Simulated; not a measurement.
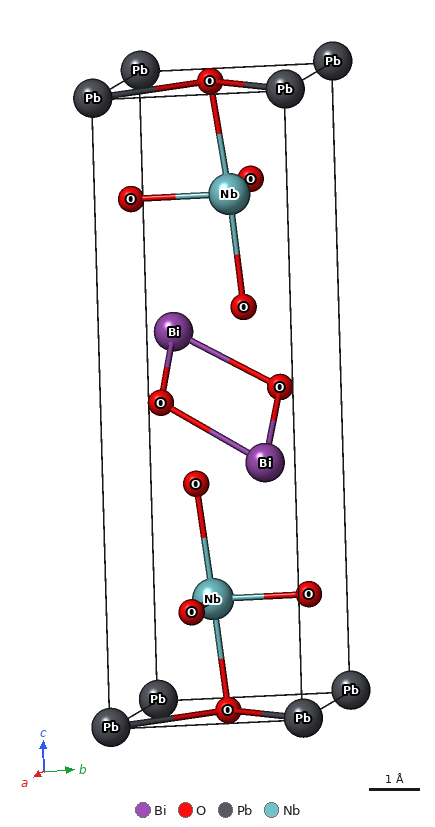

Structure drawing (ball-and-stick), viewed slightly off an axis. The parallelepiped is the cell (the run's own, in a reduced setting).

```
CELL_PARAMETERS angstrom
-2.67910 2.69866 0.06962
2.82220 2.84148 0.13610
-0.08297 2.29285 -12.84851
ATOMIC_POSITIONS crystal
Bi 0.20733 0.19138 0.59378
Bi 0.79912 0.79511 0.40314
O 0.25133 0.74728 0.49960
O 0.51051 0.49522 0.00114
Pb 0.99091 0.00368 0.00241
O 0.08448 0.58351 0.82543
O 0.41266 0.90593 0.17515
Nb 0.41478 0.40877 0.17473
Nb 0.59051 0.59759 0.82362
O 0.32817 0.31658 0.35550
O 0.67772 0.67639 0.64678
O 0.91104 0.41972 0.17560
O 0.58863 0.08673 0.82305
O 0.74064 0.24912 0.50362
```

Results below were computed with an electronic-structure code, DFT, PAW plane waves, revPBE; the settings were a cutoff energy of 420 eV, k-points about 0.33 Å⁻¹ apart, Fermi-Dirac smearing of 0.1 eV, no spin polarisation.

List the Bader charges.

Answer. Nb +2.65 e; Bi +1.88 e; Pb +1.33 e; O -1.28 to -1.07 e.

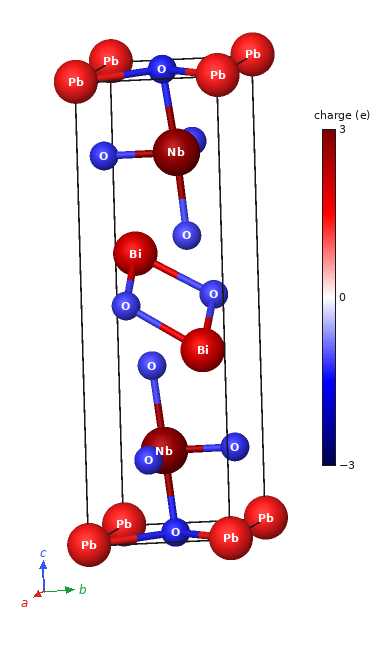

The atoms coloured by those charges.

The model is a known structure type with the cell strained and the atoms shaken on purpose; its atoms and cell weren't optimised. The program was used for an electronic-structure calculation on it.

At this level of theory the cell isn't at rest (force components up to 5.0 eV/Å), so its distances can differ from those at equilibrium, the more so the softer the solid.

The run behind this (14 atoms in its input) took 93 s (wall time) on 2 threads (processor not recorded). The program was a development build.
